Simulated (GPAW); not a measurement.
# B (Pmmn) in GPAW: reference runs

How does B come out in PBE? The cell is run as given.

Program: GPAW 26.7.0. These are calculated values, not measurements. Logs are shortened: lines on timing, memory, paths and dates and some standing lists are left out, and cuts for length are marked. The log counts tension as positive stress, the text compression.

**1. Starting point**

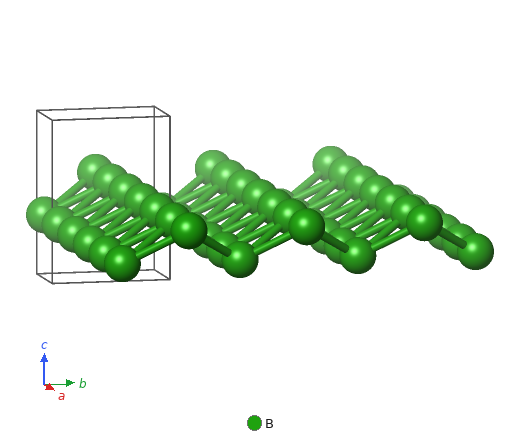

The structure, seen slightly off an axis (boron green).

The cell was built by a generator and needn't be a form met in nature.

**2. Single point, PBE**

run.py

```python
from ase import Atoms
from ase.dft.bandgap import bandgap
from ase.io import write
from ase.units import Bohr, GPa
from gpaw import GPAW, PW
from gpaw.elf import elf_from_dft_calculation

atoms = Atoms(['B', 'B'],
              cell=[[1.62456, 0.0, 0.0],
                    [0.0, 2.86615, 0.0],
                    [0.0, 0.0, 3.9144]],
              scaled_positions=[[0.0, 0.5, 0.60926],
                                [0.5, 0.0, 0.39074]],
              pbc=True)

calc = GPAW(mode=PW(800),
            xc='PBE',
            kpts={'size': (16, 9, 7), 'gamma': True},
            occupations={'name': 'fermi-dirac', 'width': 0.05},
            nbands=10,
            convergence={'density': 1e-05, 'energy': 1e-05},
            maxiter=150,
            txt='gpaw.txt')
atoms.calc = calc
energy = atoms.get_potential_energy()
forces = atoms.get_forces()
stress = atoms.get_stress()
calc.write('gs.gpw')
write('result.traj', atoms)
print(f'Energy: {energy:.6f} eV')
print('Forces (eV/A):')
print(forces.round(4))
print('Stress (GPa):', (stress / GPa).round(3))
print('Fermi level:', round(calc.get_fermi_level(), 4), 'eV')
print(f'Gap: {bandgap(calc)[0]:.4f} eV, direct: {bandgap(calc, direct=True)[0]:.4f} eV')

# fields on the real-space grid
write('density.cube', atoms, data=calc.get_pseudo_density() * Bohr**3)
write('potential.cube', atoms, data=calc.get_electrostatic_potential())
write('elf.cube', atoms, data=elf_from_dft_calculation(calc).data)
```

Potentials or basis: GPAW PAW data sets (gpaw-data 1.2.1), pw.

Run with:

```bash
OMP_NUM_THREADS=1 python run.py
```

gpaw.txt:

```text
__  _  _
 | _ |_)|_||  |
 |__||  | ||/\| - 26.7.0

Input parameters:
  mode=PW(ecut=800.0),
  convergence={'density': 1e-05, 'energy': 1e-05},
  kpts=MonkhorstPack(size=(16, 9, 7), gamma=True),
  maxiter=150,
  nbands=10,
  occupations=Occupations(name='fermi-dirac', width=0.05),
  xc=XC(name='PBE')

Diagonalizing LCAO Hamiltonian
Converting LCAO to pw mode
   .---.
  /|   |
 * |   |
 |B|   |
 | |   |
 | B---.
 |/   /
 *---*

Atoms  # Å, Bohr magnetons
|   | symbol |        x |        y |        z |    initial magnetic moments |
|---|--------|----------|----------|----------|-----------------------------|
| 0 |      B | 0.000000 | 1.433075 | 2.384887 | ( 0.0000,  0.0000,  0.0000) |
| 1 |      B | 0.812280 | 0.000000 | 1.529513 | ( 0.0000,  0.0000,  0.0000) |

Unit cell  # Å
| periodic |        x |        y |        z |  lengths |    angles |
|----------|----------|----------|----------|----------|-----------|
|      yes | 1.624560 | 0.000000 | 0.000000 | 1.624560 | 90.000000 |
|      yes | 0.000000 | 2.866150 | 0.000000 | 2.866150 | 90.000000 |
|      yes | 0.000000 | 0.000000 | 3.914400 | 3.914400 | 90.000000 |

Number of symmetries: 4
Symmetry operations  # r_c * U_cc + t_c -> r_c
|   | kind |            matrix            |
|---|------|------------------------------|
| 0 |  E   |  1, 0, 0,  0, 1, 0,  0, 0, 1 |
| 1 |  σ   |  1, 0, 0,  0,-1, 0,  0, 0, 1 |
| 2 |  σ   | -1, 0, 0,  0, 1, 0,  0, 0, 1 |
| 3 |  C2  | -1, 0, 0,  0,-1, 0,  0, 0, 1 |

BZ-sampling:
  Number of BZ points: 1008
  Number of IBZ points: 180

  Monkhorst-Pack size: [16, 9, 7]
  Monkhorst-Pack shift: [0.03125, 0.0, 0.0]

K-points  # in reciprocal-cell coordinates
|     |                                coordinates |     weight |
|-----|--------------------------------------------|------------|
|   0 | (  0.00000000,   0.00000000,   0.00000000) | 0.00099206 |
|   1 | (  0.00000000,   0.00000000,   0.14285714) | 0.00198413 |
|   2 | (  0.00000000,   0.00000000,   0.28571429) | 0.00198413 |
|   3 | (  0.00000000,   0.00000000,   0.42857143) | 0.00198413 |
|   4 | (  0.00000000,   0.11111111,   0.00000000) | 0.00198413 |
|   5 | (  0.00000000,   0.11111111,   0.14285714) | 0.00396825 |
|   6 | (  0.00000000,   0.11111111,   0.28571429) | 0.00396825 |
|   7 | (  0.00000000,   0.11111111,   0.42857143) | 0.00396825 |
|   8 | (  0.00000000,   0.22222222,   0.00000000) | 0.00198413 |
|   9 | (  0.00000000,   0.22222222,   0.14285714) | 0.00396825 |
| ... |                                            |            |
| 179 | (  0.50000000,   0.44444444,   0.42857143) | 0.00396825 |

Plane wave coefficients: 955
Cutoff: 800.0 eV

Spin-components: 1 (collinear spins)
Bands:           10
Projectors:      10
Spin-degeneracy: 2
Datatype:        complex128

Parallelization:
  kpt:    1
  domain: 1
  band:   1

Density:
  Valence electrons: 6.0
  Components: 1
  Grid points: [12 20 27]
  Charge: 0.0  # |e|

Potential:
  Grid points: [12 20 27]

species:
  B:
    name:    Boron
    Z:       5.0
    valence: 3
    core:    2
    charge:  0.0  # [|e|]
    compensation charges:
      type: gauss
      rc: 0.20  # [Å]
      lmax: 2
    cutoffs:
      filter: 1.14  # [Å]
      core: 1.38  # [Å]
    projectors
    | kind |    occ | energy [eV] | rcut [Å] |
    |------|--------|-------------|----------|
    |   2s |  2.000 |      -9.443 |    0.635 |
    |   2p |  1.000 |      -3.606 |    0.635 |
    |    s |        |      17.768 |    0.635 |
    |    p |        |      23.605 |    0.635 |
    |    d |        |       0.000 |    0.635 |

    Using partial waves for B as LCAO basis

Reference energy: -1338.979134  # eV

eigensolver:
  PPCG
  Converge bands: occupied
  niter=2

density mixing:
  MSR1-Mixer
  Pratt-step length: 0.05
  Maximum mixing coefficient: 0.75
  Old densities: 10
  SVD Regularization: 0.005
  Good broyden scale: 1.0
  Trust region scale: 1.0
  Backstep threshold: 4.0
  History deletion threshold: 6.0
  Fourier metric: weight=20.0, sigma=0.015

occupation numbers:
  Fermi-Dirac:
    width: 0.0500  # eV

poisson solver:
  ecut: 6400.0  # eV

xc functional:
  name: PBE with 2 nearest neighbor stencil

convergence criteria:
- Maximum integral of absolute [dens]ity change: 1e-05 electrons / valence electron
- Maximum [total energy] change in last 3 cyles: 1e-05 eV / valence electron
- Maximum integral of absolute [eigenst]ate change: 4e-08 eV^2 / valence electron
maximum number of iterations: 150

SCF iterations
|iter     | |      energy | eigst |  dens |
|---------|-|-------------|-------|-------|
|iter:   1| |  -12.987533 | +0.53 |       |
|iter:   2| |  -12.915450 | -1.28 | -0.75 |
|iter:   3| |  -12.460489 | -1.52 | -0.78 |
|iter:   4| |  -12.452101 | -2.72 | -1.44 |
|iter:   5| |  -12.452441 | -4.42 | -1.97 |
|iter:   6| |  -12.452436 | -5.75 | -2.77 |
|iter:   7| |  -12.452440c| -6.93 | -3.49 |
|iter:   8| |  -12.452440c| -8.19c| -4.10 |
|iter:   9| |  -12.452440c| -8.35c| -4.93 |
|iter:  10| |  -12.452440c| -9.32c| -5.40c|

Converged in 10 steps
Energy contributions relative to reference atoms: (reference = -1338.979134)

Energy contributions:
  Kinetic:          10.787168
  Coulomb:          -8.598831
  Zero:              0.014976
  External:          0.000000
  Xc:              -14.654191
  Entropy:          -0.003122
  Spinorbit:         0.000000
  ----------------------------
  Free energy:     -12.454001
  Extrapolated:    -12.452440

dipole moment: (-2.496693, -4.404821, -0.000000)  # |e|*Ang

Fermi level: 6.305
Eigenvalues  # (at kpt = [0.000, 0.000, 0.000])
| band index |      eig [eV] | occ [0-2] |
|------------|---------------|-----------|
|          0 |        -9.812 |     2.000 |
|          1 |         0.440 |     2.000 |
|          2 |         0.994 |     2.000 |
|          3 |         3.914 |     2.000 |
|          4 |         9.259 |     0.000 |
|          5 |        14.583 |     0.000 |
|          6 |        17.734 |     0.000 |
|          7 |        22.578 |     0.000 |
|          8 |        24.664 |     0.000 |
|          9 |        28.413 |     0.000 |

No gap
No difference between direct/indirect transitions

Forces  # eV/Ang
|       x |       y |        z |
|---------|---------|----------|
| 0.00000 | 0.00000 |  0.00589 |  # B    0
| 0.00000 | 0.00000 | -0.00588 |  # B    1

Stress tensor  # eV/Ang^3
|        x |         y |        z |
|----------|-----------|----------|
| 0.006782 |  0.000000 | 0.000000 |
| 0.000000 | -0.008693 | 0.000000 |
| 0.000000 |  0.000000 | 0.003859 |

# Writing to gs.gpw (mode='')
```

It took 29 s on 1 thread of Arm Neoverse V1, shared host; peak memory 0.18 GiB.

What came out:

```yaml
Free_energy: -12.4540 eV
Pressure: -0.1 GPa
Largest_force: 0.006 eV/Å
Band_gap_on_the_k_mesh: none (metal or under the smearing width)
```

Forces on the atoms (eV/Å):
```
B    0.000  0.000  0.006
B    0.000  0.000 -0.006
```

Stress tensor (GPa, compression positive):
```
-1.09  0.00  0.00
 0.00  1.39  0.00
 0.00  0.00 -0.62
```

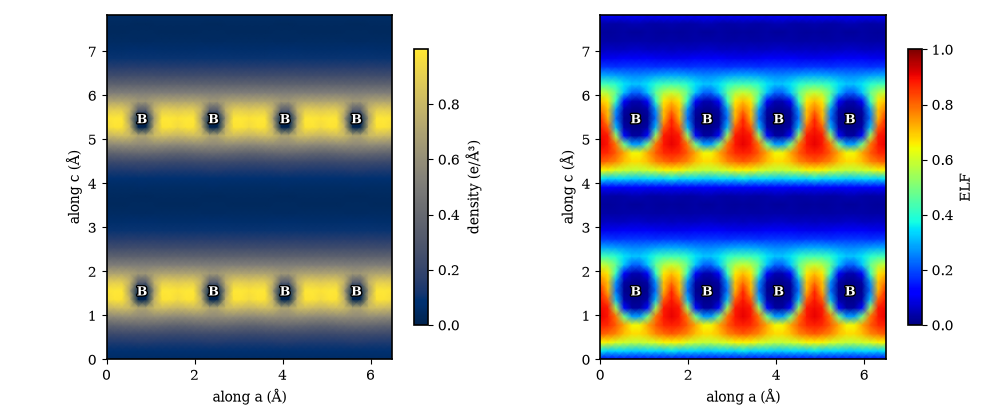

Density (left) and ELF (right) in the ac plane at y = 0.000 (fractional), which holds B. Only atoms in the plane are labelled. Both are smooth PAW fields of the valence electrons: close to the nuclei they are not physical.

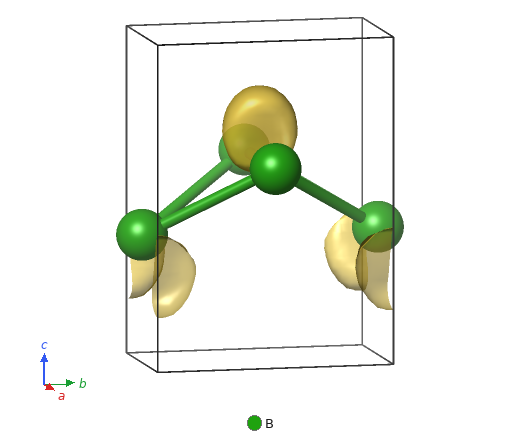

Surface of ELF = 0.84, just under the lower of the main maxima, in one cell; it is cut at the cell's faces.

Maxima of ELF: 0.91 between the atoms, 1.0 Å from B; 0.90 beside B, off the lines to its neighbours, 0.8 Å from B.

Caveat: this functional lacks dispersion, which binds the layers, so the pressure and a relaxed spacing across them are unreliable.
